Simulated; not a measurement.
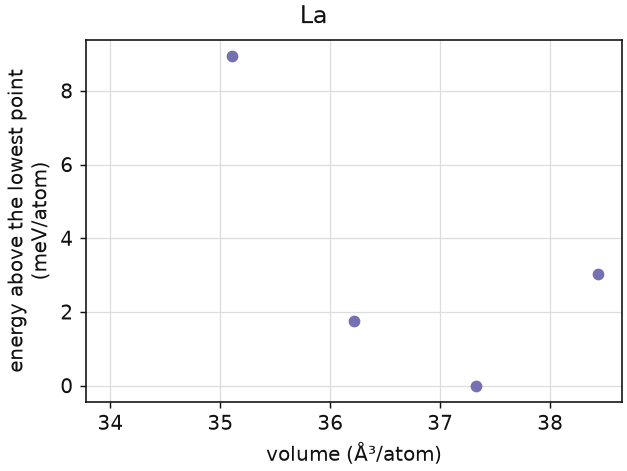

The figure shows the energy above the lowest point against volume for La, space group Fm-3m (No. 225) (one of a set of cubic test structures, which need not be the stable phase).

How it was computed, with a development build: equation of state of a cubic crystal from periodic Kohn-Sham density functional theory without spin, third-order Birch-Murnaghan fit to the free energies; pressure of the converged LAPW basis. Level: r2SCAN.

- structure type: fcc
- atoms in cell: 1
- space group number: 225
- lattice centring: face-centred primitive
- k mesh: 11×11×11
- occupation method: Fermi–Dirac
- occupation width: 0.1 eV
- datasets: all-electron LAPW
- density tolerance: 1e−09 eV
- bands: 18
- dirac inner shells: no
- nucleus: point
- search for lower states: default

The point at volume 34.00 Å³/atom is left out of the plot. What does the calculation give there?

```json
{"volume (Å³/atom)": "34.00", "energy above the lowest point (meV/atom)": "22.2"}
```

Limits of the calculation: cubic model structure, not the ambient form; modest k-mesh, values are not fully converged in k.
